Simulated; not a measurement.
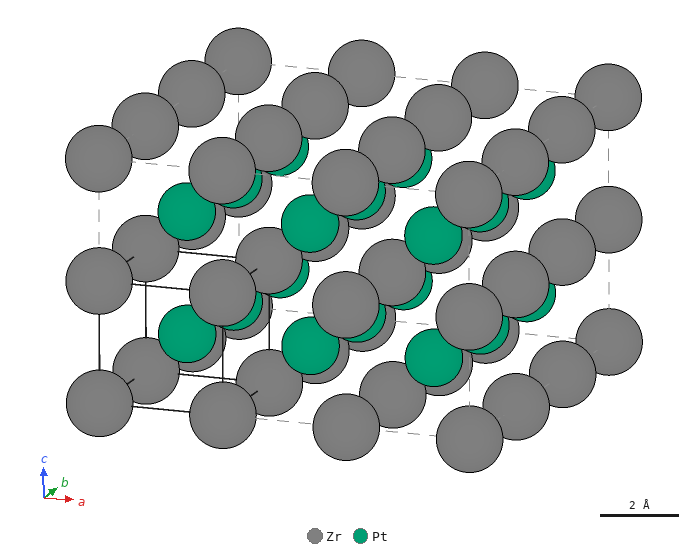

Structure drawing (spheres-only), viewed slightly off an axis. Solid lines give the unit cell, repeated here 3×3×2 times.

ZrPt, a = 3.39 Å, b = 3.34 Å, c = 3.30 Å, α = 90.53°, β = 90.08°, γ = 88.52°.

Method used: DFT r2SCAN, scalar-relativistic, plane waves, PAW. It ran with plane-wave cutoff 500 eV, a 10×10×10 sampling of the Brillouin zone, Gaussian smearing of 0.05 eV, no spin polarisation.

What does the calculation say: metal or gapped?

Answer. No gap: in this calculation bands cross the Fermi level.

Under what pressure is the structure?

Answer. The computed pressure is 0.4 GPa (compressed: it would expand). The stress isn't hydrostatic: its largest component is 1.2 GPa in size.

The initial geometry was a structure type known for this compound. The cell was then strained or its atoms displaced on purpose. It was run through an electronic-structure code as a DFT input.

Run time: the r2SCAN single point behind this (2 atoms in its input) took 40 s on 2 threads of Arm Neoverse V1, with a peak memory of 0.77 GiB. The host was shared, so the time is rough. The program was a development build.
